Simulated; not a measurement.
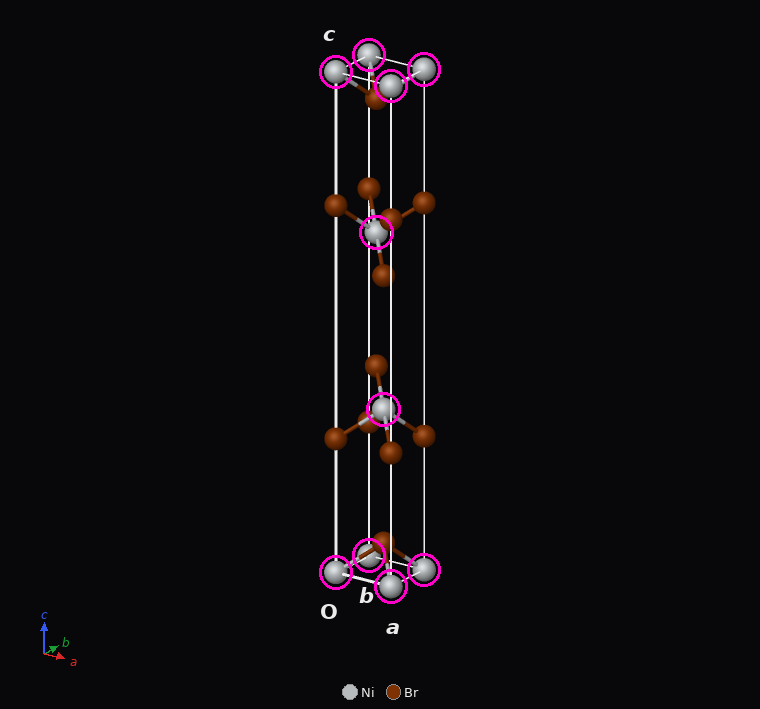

Crystal: NiBr2, the geometry relaxed with DFT, PAW plane waves, pbe, spin-orbit; the starting structure was generated, so it need not be a known form of this composition. One unit cell; the ringed atoms, with their copies on corners, edges and faces, form one crystallographic orbit. Geometry calculated from the standardised cell; symmetry tolerance 0.002 Å.

a = 3.692 Å, b = 3.692 Å, c = 21.150 Å, α = 90.00°, β = 90.00°, γ = 120.00°; space group No. 166, R-3m, hexagonal axes.

Which Wyckoff position do the ringed atoms fill?

Ni on 3a, site symmetry -3m: 36 operations a cell over 12 that keep the site give 3 atoms, with 0 free parameters.

List their coordinates.

(0, 0, 0); (2/3, 1/3, 1/3); (1/3, 2/3, 2/3).

Time and hardware: the run behind this (3 atoms in its input) took 11 min on 2 threads of Arm Neoverse V1, with a peak memory of 0.78 GiB. The host was shared, and the program was a development build.
